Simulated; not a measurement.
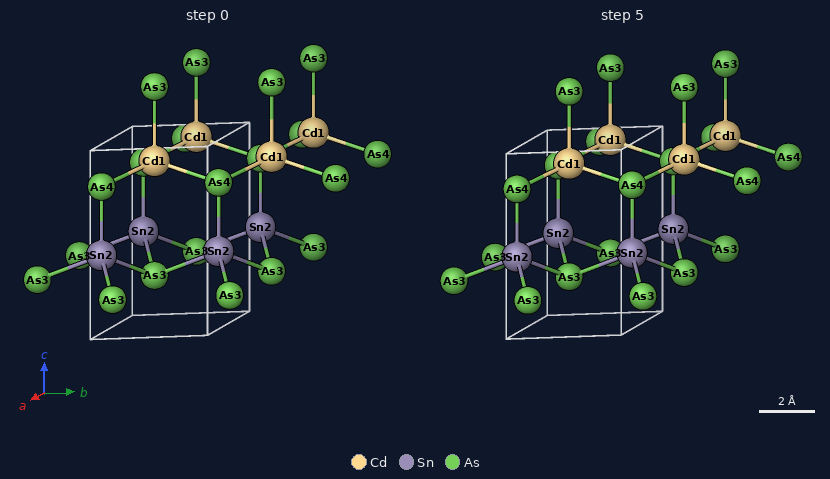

The structure of crystalline CdSnAs2 (a generated structure, set up in P3m1) before (left) and after (right) a relaxation, at one scale.

The picture is a ball-and-stick view of the cell of the calculation, repeated 2 × 2 × 1 with one cell outlined, seen slightly off an axis.

Level of theory: DFT, PBEsol, plane waves, PAW. (plane-wave cutoff 420 eV; k-point mesh 6 × 6 × 4; occupations fermi dirac; smearing width 0.02 eV; no spin polarisation; cell and atoms relaxed; force threshold 0.005 eV/Å)

What changed between the two?

After 4 accepted moves (5 points after the start) the energy has fallen by 49.7 meV per cell of the calculation. Largest force component: 0.011 eV/Å at the start, 0.0042 eV/Å at the end. The pressure goes from −2.44 to 0.00 GPa. The SCF was repeated once at an unchanged geometry on a basis and grid sized afresh for the cell, which shifted the energy by 1.0 meV per cell of the calculation at most. The atom that moves furthest relative to the cell is As3 (0.014 Å along −c). By element the largest moves are As 0.014 Å, Cd 0.014 Å, Sn 0.008 Å. The drawn cell changes as follows: a = b 4.383 → 4.308 Å (−1.7 %), c 7.150 → 7.012 Å (−1.9 %); the volume changes by −5.2 %. Among the contacts that change: Cd1–As3 2.813 → 2.731 Å, Sn2–As3 2.764 → 2.719 Å, Cd1–As4 2.604 → 2.561 Å, Sn2–As4 2.606 → 2.574 Å. The space group stays P3m1 (No. 156).

Cost: the PBEsol relaxation behind this (4 atoms in its input) took 63 s on 2 threads of Intel Xeon at 2.5 GHz (Skylake/Cascade Lake), with a peak memory of 0.47 GiB. Launch command: `dft run input.yaml --threads 2 --pin off --max-ram 2211MiB --backend cpu --events-out ev --progress --plain --runs-dir out`. The host was shared with other jobs. The program was a development build.
